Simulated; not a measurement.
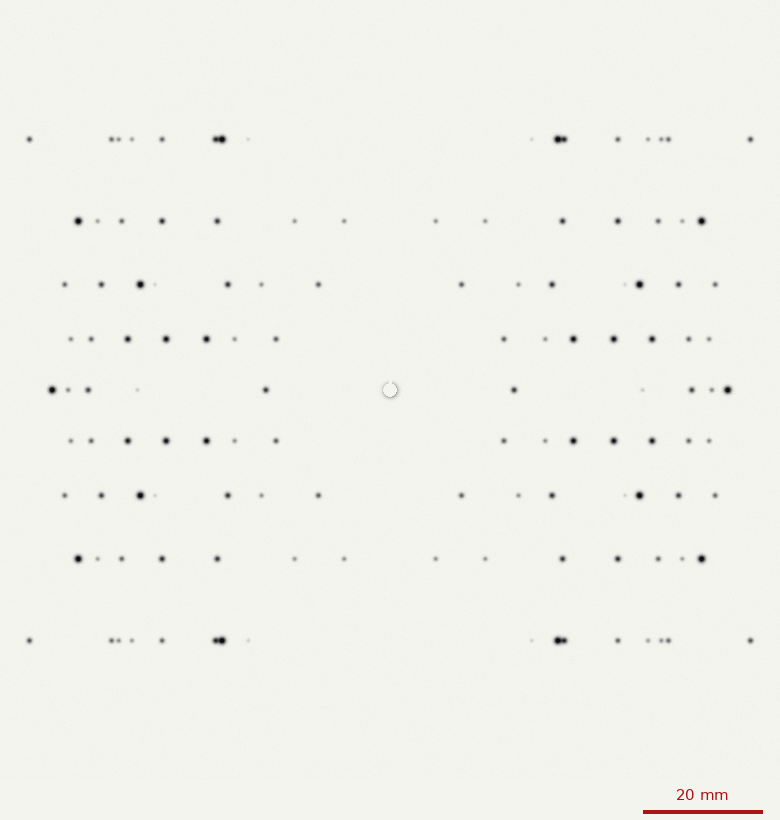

Simulated X-ray rotation photograph: Cu Kα radiation (λ = 1.5418 Å), cylindrical film of radius 57.3 mm unrolled, rotation axis vertical and normal to the beam, kinematic intensities without Lorentz or polarisation factors, the film spanning ±63° about the beam; spots down to d = 1.40 Å.

**Measure the layer lines and find the identity period along the axis.**

The first layer line lies 8.6 mm from the equator, so tan ν = 0.150, sin ν = 0.149 and the period is λ/sin ν = 10.38 Å. Further lines follow at 17.8, 28.5, 42.4 mm.

The crystal is Al₃Cu₂, space group R32 (No. 155), a = 5.59 Å, c = 8.74 Å (hexagonal axes). Structure: the end point of a relaxation with DFT r2SCAN, scalar-relativistic, plane waves, PAW; the starting structure was generated, so it need not be a known form of this composition.

**About which axis was it rotated?**

About [101] (or an equivalent direction), whose length in the conventional cell is 10.376 Å.

Run time: the r2SCAN cell relaxation behind this (5 atoms in its input) took 4.9 min of wall time on one thread of Arm Neoverse V2, with a peak memory of 0.75 GiB. The host was shared, so the time is rough. The program was a development build.
